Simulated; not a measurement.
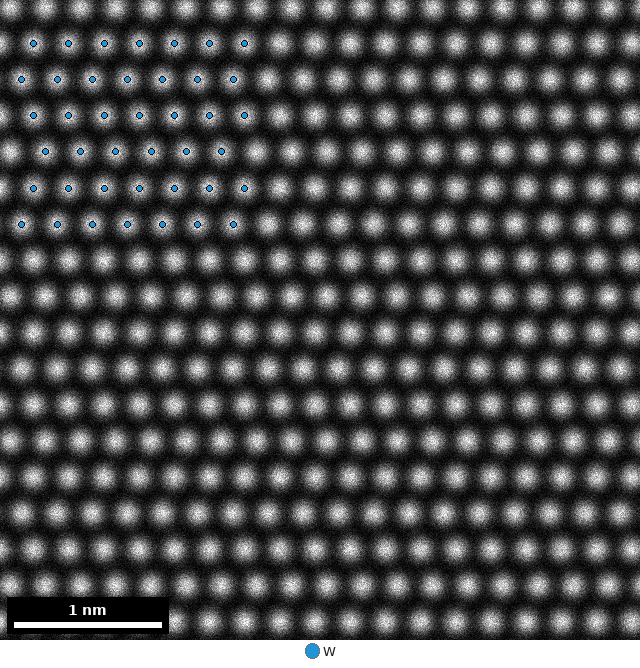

HAADF-like image of W (P6_3/mmc, No. 194) along [100]. The image is simulated as a sum over atoms of Z^1.7, blurred by a 1.30 Å probe (no channelling). Shot noise was added. Model: coordinates from a relaxation with DFT, r2SCAN, plane waves (500 eV) with PAW, scalar-relativistic; the starting structure was generated, so it need not be a known form of this composition.

Coloured dots in one corner mark the columns of the model.

What can be read from this image?

Answer. The columns repeat on a rectangular net of 2.39 × 9.83 Å (plane group p2mg). All columns are alike (W). The shortest distance between visible columns is 2.39 Å in projection. Along the beam the structure repeats every 2.76 Å (by the cell; the image doesn't show it).

Run time: the r2SCAN relaxation behind this (4 atoms in its input) took 2.5 min of wall time on one thread of Intel Xeon Platinum 8259CL (Skylake/Cascade Lake). The host was shared with other jobs. The program was a development build.
